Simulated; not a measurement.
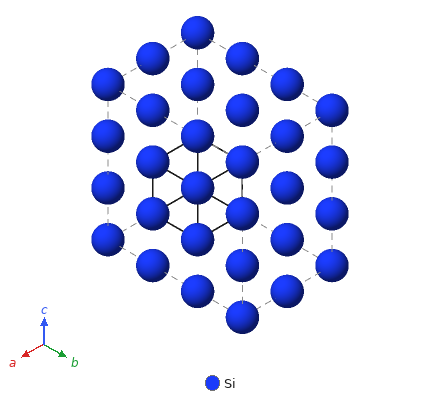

Si (Pm-3m, No. 221): a calculation's starting geometry; the starting structure was generated, so it need not be a known form of this composition.

```cif
data_structure
_symmetry_space_group_name_H-M 'P 1'
_symmetry_Int_Tables_number 1
_cell_length_a 2.5895
_cell_length_b 2.5895
_cell_length_c 2.5895
_cell_angle_alpha 90.000
_cell_angle_beta 90.000
_cell_angle_gamma 90.000
_cell_volume 17.36
loop_
_atom_site_label
_atom_site_type_symbol
_atom_site_fract_x
_atom_site_fract_y
_atom_site_fract_z
_atom_site_occupancy
Si1 Si 0.00000 0.00000 0.00000 1
```

### What will a HAADF-like image along [111] show? Simulated incoherent Z contrast: every atom adds Z^1.7 spread by a probe of 1.30 Å full width; channelling and multiple scattering are left out. The probe carries 15 % of its weight in a tail 2.5 times as wide. A slight drift was added.

The columns repeat on a hexagonal net with a repeat of 2.11 Å (plane group p6mm). All columns are alike (Si). The shortest distance between visible columns is 2.11 Å in projection. Along the beam the structure repeats every 4.49 Å (by the cell; the image doesn't show it).

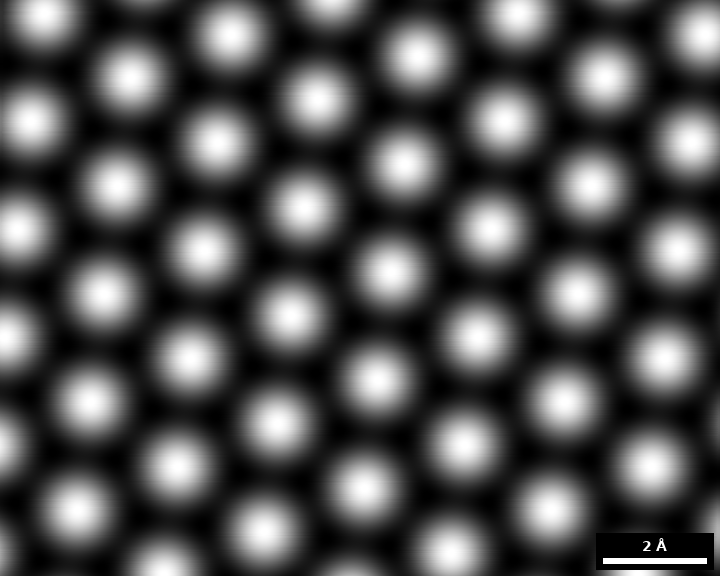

The simulated image.

Run time: the calculation behind this took 0.91 s (wall time) on 2 threads (processor not recorded). The program was a development build.
